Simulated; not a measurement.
## Geometry relaxation, with input and output: CuS (part 2 of 2)

CuS (Fm-3m, 2 atoms in the cell); DFT, r2SCAN, plane waves, PAW, spin-polarised; cutoff 500 eV, 6×6×6 k-mesh, Fermi–Dirac smearing of 0.059 eV, collinear spins. The structure is a generated one, with these elements put on the sites of a known structure type; it need not be a known phase. Some settings of this run were made unusual or wrong on purpose.

Geometry of the input (Å; fractional positions):
```
0.0000  2.5315  2.5315
2.5315  0.0000  2.5315
2.5315  2.5315  0.0000
Cu 0.0000  0.0000  0.0000
S  0.5000  0.5000  0.5000
```

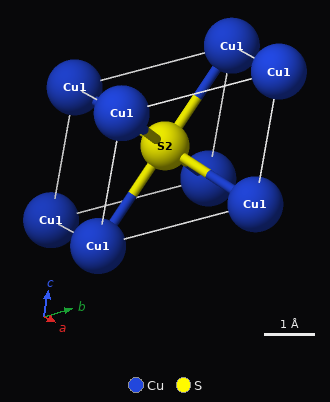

The geometry at step 3 of the log (ball-and-stick view of the cell of the calculation, seen slightly off an axis; atoms are numbered from 1 in the order of the input).

## What the program printed, continued
```
Crystal: 2 atoms, lattice volume = 28.725 Å³
preconditioner: auto → none  [insulator: Δε(μ)=0.169 eV  Ē_g=11.723 eV  σ=0.059 eV  W_gap=0.61  n_scr=14 (ndim 8)  ℏωp=28.6 eV  f_vac=0.000  D(μ)=1.75/eV (n_scr^D=14)  ε∞_Penn≈6.9]
SCF 6 converged in 6 iterations: F = -7537.375672 eV  dr2 = 6.14e-10
relax step   5: F+E_penalty+E_count = -7537.37567209 eV  Δ(F+E_penalty+E_count) = -1.616e-5 eV  max|allowed force component| = 1.085e-30 eV/Å  Δτ_max = 0.0000 Å  P = -0.001 GPa  Ω = 28.725 Å³  energy of the carried Pulay correction = +1.471e-3 eV  (6 SCF iters, dr2 threshold 2.10e-8 eV, accepted)
Initial wavefunctions: pseudopotential atomic-orbital guess (no wavefunctions were taken with the density)
iter 1 solved again at ethr=7.57e-8 eV; its pass at ethr=3.10e-3 eV (dr2=1.89e-5 eV) is discarded
SCF iter   1: F=—  HF=-7537.374644 eV  |F-HF|=—  |Δ(HF+E_count)|=         —  Δρ=8.14e-5 (↑8.14e-5 ↓8.14e-5)  dr2=2.02e-6  dr2_τ=6.46e-7  dr2_m=2.22e-12  M=0.000 μB ∫|m|=0.000 μB  β_m=0.30  ethr=7.57e-8  ⟨swp⟩=3.0  Hψ=4082  notcnv=0
preconditioner: auto → none  [insulator: Δε(μ)=0.169 eV  Ē_g=11.724 eV  σ=0.059 eV  W_gap=0.61  n_scr=14 (ndim 8)  ℏωp=28.6 eV  f_vac=0.000  D(μ)=1.75/eV (n_scr^D=14)  ε∞_Penn≈6.9]
SCF iter   2: F=—  HF=-7537.374646 eV  |F-HF|=—  |Δ(HF+E_count)|=   2.71e-6  Δρ=7.97e-5 (↑7.97e-5 ↓7.97e-5)  dr2=2.94e-6  dr2_τ=1.50e-7  dr2_m=1.31e-12  M=0.000 μB ∫|m|=0.000 μB  β_m=0.61  ethr=8.08e-9  ⟨swp⟩=2.5  Hψ=846  notcnv=0
SCF iter   3: F=—  HF=-7537.374654 eV  |F-HF|=—  |Δ(HF+E_count)|=   7.15e-6  Δρ=1.75e-4 (↑1.75e-4 ↓1.75e-4)  dr2=2.55e-5  dr2_τ=6.17e-8  dr2_m=3.52e-13  M=0.000 μB ∫|m|=0.000 μB  β_m=0.40  ethr=8.08e-9  ⟨swp⟩=2.0  Hψ=948  notcnv=0  recentre
SCF iter   4: F=—  HF=-7537.374648 eV  |F-HF|=—  |Δ(HF+E_count)|=   5.24e-6  Δρ=8.25e-6 (↑8.25e-6 ↓8.23e-6)  dr2=2.72e-8  dr2_τ=1.84e-9  dr2_m=2.99e-13  M=0.000 μB ∫|m|=0.000 μB  β_m=0.70  ethr=8.08e-9  ⟨swp⟩=2.0  Hψ=948  notcnv=0
SCF iter   5: F=—  HF=-7537.374648 eV  |F-HF|=—  |Δ(HF+E_count)|=   3.52e-8  Δρ=1.86e-6 (↑1.86e-6 ↓1.84e-6)  dr2=4.18e-9  dr2_τ=2.14e-10  dr2_m=2.66e-13  M=0.000 μB ∫|m|=0.000 μB  β_m=0.64  ethr=1.09e-10  ⟨swp⟩=2.0  Hψ=946  notcnv=0
SCF iter   6: F=—  HF=-7537.374648 eV  |F-HF|=—  |Δ(HF+E_count)|=  3.04e-10  Δρ=5.91e-7 (↑5.91e-7 ↓5.73e-7)  dr2=9.61e-11  dr2_τ=1.29e-11  dr2_m=2.42e-13  M=0.000 μB ∫|m|=0.000 μB  β_m=0.69  ethr=1.67e-11  ⟨swp⟩=2.1  Hψ=786  notcnv=0
SCF iter   7: F=-7537.374648 eV  HF=-7537.374648 eV  |F-HF|=3.64e-12  |Δ(HF+E_count)|=  2.66e-10  Δρ=7.18e-8 (↑5.58e-8 ↓7.18e-8)  dr2=9.36e-13  dr2_τ=6.85e-14  dr2_m=1.99e-13  M=0.000 μB ∫|m|=0.000 μB  ethr=1.00e-12  ⟨swp⟩=5.0  Hψ=2138  notcnv=0
SCF 7 converged in 7 iterations: F = -7537.374648 eV  dr2 = 9.36e-13
relax step   6: F+E_penalty+E_count = -7537.37464843 eV  Δ(F+E_penalty+E_count) = +1.024e-3 eV  max|allowed force component| = 1.463e-30 eV/Å  Δτ_max = 0.0000 Å  P = -0.036 GPa  Ω = 28.725 Å³  stress off target by 3.58e-2 GPa  SCF on the basis re-selected at this cell (its energy is not comparable with the rows above)  (7 SCF iters)
```

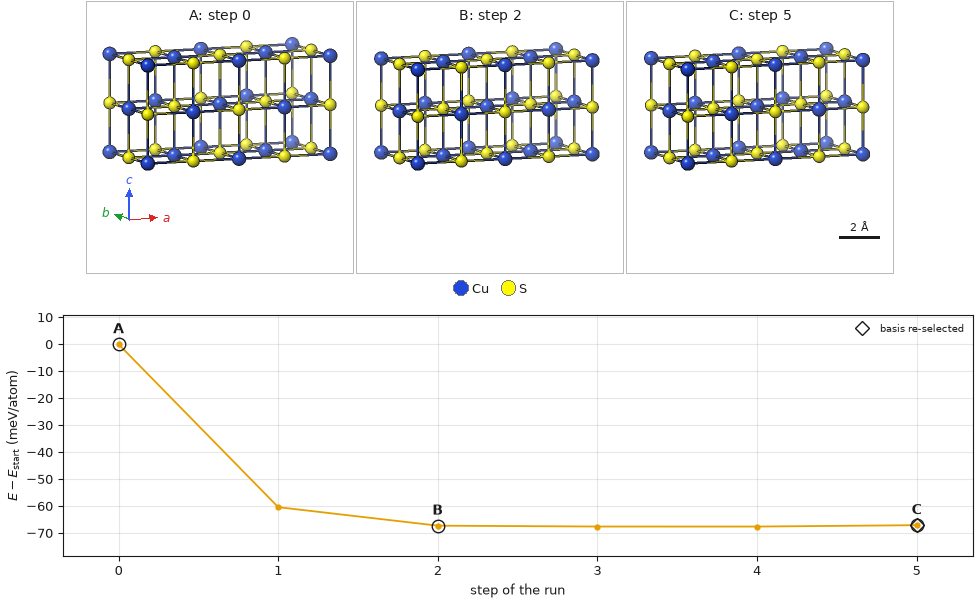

Frames of the relaxation (ball-and-stick view of the cell 4 times as large as that of the calculation, set on its symmetry axes, repeated 2 × 1 × 1, seen slightly off an axis) above the curves, on which the letters mark them (the first geometry is step 0 here and step 1 in the log).

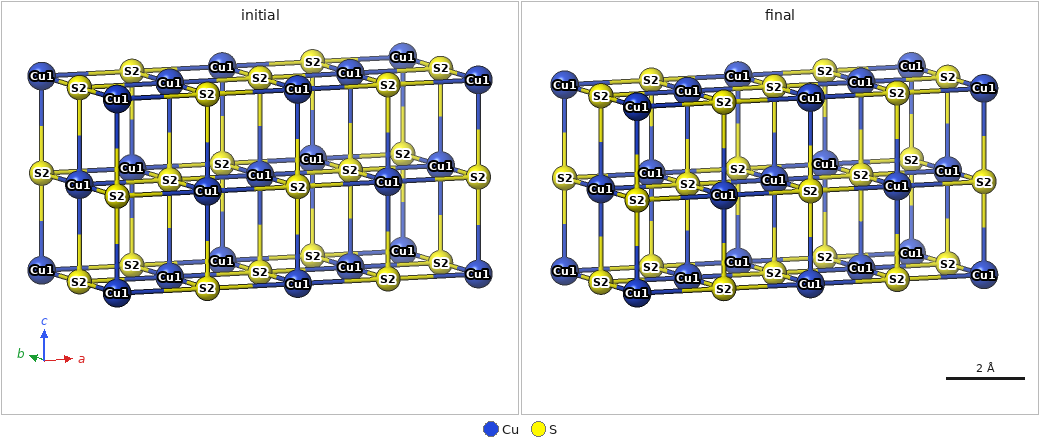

Before (left) and after (right) the relaxation, at one scale (ball-and-stick view of the cell 4 times as large as that of the calculation, set on its symmetry axes, repeated 2 × 1 × 1, seen slightly off an axis). After 4 geometry steps the energy has fallen by 67.6 meV per atom. All forces vanish by symmetry, so only the cell relaxes. The pressure goes from −10.34 to −0.04 GPa. The atoms keep their places relative to the cell (all moves are under 0.005 Å). Cell: a = b = c 5.063 → 4.862 Å (−4.0 %). Volume −11.5 %. Among the contacts that change: Cu1–S2 2.531 → 2.431 Å. The space group stays Fm-3m (No. 225). A last SCF at the same geometry on a re-selected plane-wave basis shifts the energy by +0.5 meV per atom. (Atoms are counted from 1 in the order of the input.)

```
basis re-selected at this cell: Δ(F+E_penalty+E_count) = +1.024e-3 eV, ΔP = -0.034 GPa vs the last step (what re-selecting the basis moved, of the pressure what is left beyond the Pulay correction that the steps carried, after the strain that the cell walked since its last selection, with what the two solves' SCF thresholds leave and, on support functions, any second-order correction that the steps lacked; it is no measure of the basis error at this ecutwfc). This SCF's stress stands 3.58e-2 GPa from its target on what of the cell is left free (relax.cell.stress_tol is 5.00e-2 GPa) and its largest allowed force component is 1.46e-30 eV/Å (relax.f_tol is 1.00e-9 eV/Å): within both
SCF converged after 7 iterations
Magnetization: 0.0000 μB (12.5000 up, 12.5000 down)
Absolute magnetization: 0.0000 μB (∫|ρ↑−ρ↓|, with the PAW one-centre terms)
Spin contamination: 0.0000 ħ² per cell (⟨S²⟩ above its minimum at these occupations)
Per-site moments (μB) at R_I (Å): [(1.942374762011131e-6, 1.0026962500933312), (1.2493016610377246e-6, 1.0026962500933312)]
Free energy (F): -7537.374648 eV
Harris-Foulkes:  -7537.374648 eV  (|F-HF|=3.64e-12)
Internal energy: -7537.353455 eV  (E = F + TS)
E sigma→0 (E₀):  -7537.364052 eV
Entropy (-TS):   -0.021193 eV (-10.597 meV/atom)
Fermi energy:    11.381316 eV
--- Per-component energies (eV) ---
  E_band       = -454.802022
  E_kinetic    = 405.497381
  E_local      = -5100.724175  (includes V_loc(G=0)·N_el)
  E_nonlocal   = 427.877443
  E_hartree    = 2259.172080
  E_xc         = -174.761424
  E_vxc        = -217.423720  (∫ρ·V_xc dr)
  E_paw        = -2290.395655  (= ΣΔE_a)
  E_vpaw       = -501.227225  (= ΣTr[D̂ρ^β])
  E_aug_tail   = 0.000157  (compensation charges beyond the density's cutoff)
  E_vtau       = 12.853981  (kinetic-family band-sum trace: ∫τ·v_τ [+ j·A + Jᵃ·Aᵃ] dr)
  E_ewald      = -3063.608387
  E_core_change = -0.410875  (= ΣΔE_core)
  E_smearing   = -0.021193  (= −TS)
  E_closure    = 0.000000  (closes the sum)
  Σ components = -7537.374648   (vs F -7537.374648, Δ=0.00e0)
--- Forces (eV/Å), atoms counted from 1 ---
  atom   1  Cu    -0.00000000     0.00000000    -0.00000000
  atom   2  S      0.00000000    -0.00000000    -0.00000000
  max |Σ_I F_I| component: 1.81e-30 eV/Å
--- Stress (GPa, compression-positive) ---
       -0.035752       0.000000       0.000000
        0.000000      -0.035752      -0.000000
        0.000000      -0.000000      -0.035752
  P = ⅓ Tr σ = -0.0358 GPa (-0.358 kbar)
--- Band table (eV; the first three rows and the last of 32) ---
  k-point 0 ↑: bands = ["-104.9486", "-60.7797", "-60.7797", "-60.7797", "-4.0532", "8.4287", "8.4287", "8.4287", "8.4736", "8.4736", "10.5504", "10.5504", "10.5504", "16.0769", "21.5519", "21.5519", "21.5519"]
  k-point 1 ↑: bands = ["-104.9486", "-60.7803", "-60.7798", "-60.7798", "-3.6807", "7.7252", "7.9290", "7.9290", "8.5383", "8.5383", "9.4492", "11.1795", "11.1795", "17.3797", "20.4651", "21.2302", "21.2302"]
  k-point 2 ↑: bands = ["-104.9485", "-60.7814", "-60.7800", "-60.7800", "-2.7393", "5.3488", "7.2369", "7.2369", "8.7542", "8.7542", "9.1675", "12.1195", "12.1195", "16.9276", "19.1460", "19.1460", "21.8325"]
  k-point 15 ↓: bands = ["-104.9485", "-60.7815", "-60.7809", "-60.7806", "-1.6659", "5.7122", "6.8078", "6.8136", "8.9752", "8.9929", "9.0496", "9.3055", "9.5749", "15.5716", "19.2708", "21.8408", "22.7055"]
--- Relaxed structure (5 steps of the walk, 5 accepted, 1 SCFs on fresh bases) ---
  F+E_penalty+E_count = -7537.37464843 eV   max|allowed force component| = 1.463e-30 eV/Å   (the final SCF, on the basis selected at the relaxed cell)
  cell:  # Å, volume = 28.7254 Å³
    - [7.141482364855224e-34, 2.4307787881050453, 2.4307787881050453]
    - [2.4307787881050453, -2.380494121618408e-34, 2.4307787881050453]
    - [2.4307787881050453, 2.4307787881050453, -4.362912303166849e-34]
  atoms:
    - { symbol: Cu, position: [2.333084710298093e-33, -2.9417155042888814e-33, -5.071923283257416e-34], spin: 0.18 }
    - { symbol: S, position: [0.5, 0.5, 0.5], spin: 0.14 }
```

## Trajectory as extended XYZ (Å, eV, eV/Å), 6 frames, from step=1 to step=6
```
2
Lattice="0.0000 2.5315 2.5315 2.5315 0.0000 2.5315 2.5315 2.5315 0.0000" Properties=species:S:1:pos:R:3:forces:R:3 step=1 energy=-7537.24050 pressure_GPa=-10.34
Cu    0.0000    0.0000    0.0000    0.0000   0.0000   0.0000
S     2.5315    2.5315    2.5315    0.0000   0.0000   0.0000
2
Lattice="0.0000 2.4613 2.4613 2.4613 0.0000 2.4613 2.4613 2.4613 0.0000" Properties=species:S:1:pos:R:3:forces:R:3 step=2 energy=-7537.36130 pressure_GPa=-3.81
Cu    0.0000    0.0000    0.0000    0.0000   0.0000   0.0000
S     2.4613    2.4613    2.4613    0.0000   0.0000   0.0000
2
Lattice="0.0000 2.4238 2.4238 2.4238 0.0000 2.4238 2.4238 2.4238 0.0000" Properties=species:S:1:pos:R:3:forces:R:3 step=3 energy=-7537.37501 pressure_GPa=1.00
Cu    0.0000    0.0000    0.0000    0.0000   0.0000   0.0000
S     2.4238    2.4238    2.4238    0.0000   0.0000   0.0000
2
Lattice="0.0000 2.4314 2.4314 2.4314 0.0000 2.4314 2.4314 2.4314 0.0000" Properties=species:S:1:pos:R:3:forces:R:3 step=4 energy=-7537.37566 pressure_GPa=-0.09
Cu    0.0000    0.0000    0.0000    0.0000   0.0000   0.0000
S     2.4314    2.4314    2.4314    0.0000   0.0000   0.0000
2
Lattice="0.0000 2.4308 2.4308 2.4308 0.0000 2.4308 2.4308 2.4308 0.0000" Properties=species:S:1:pos:R:3:forces:R:3 step=5 energy=-7537.37567 pressure_GPa=-0.00
Cu    0.0000    0.0000    0.0000    0.0000   0.0000   0.0000
S     2.4308    2.4308    2.4308    0.0000   0.0000   0.0000
2
Lattice="0.0000 2.4308 2.4308 2.4308 0.0000 2.4308 2.4308 2.4308 0.0000" Properties=species:S:1:pos:R:3:forces:R:3 step=6 energy=-7537.37465 pressure_GPa=-0.04
Cu    0.0000    0.0000    0.0000    0.0000   0.0000   0.0000
S     2.4308    2.4308    2.4308    0.0000   0.0000   0.0000
```

The run behind this (2 atoms in its input) took 57 s of wall time on one thread (processor not recorded). The command was `dft run input.yaml --threads 1 --pin off --max-ram 2560MiB --backend cpu --events-out ev --progress --plain --runs-dir out`. The program was a development build.
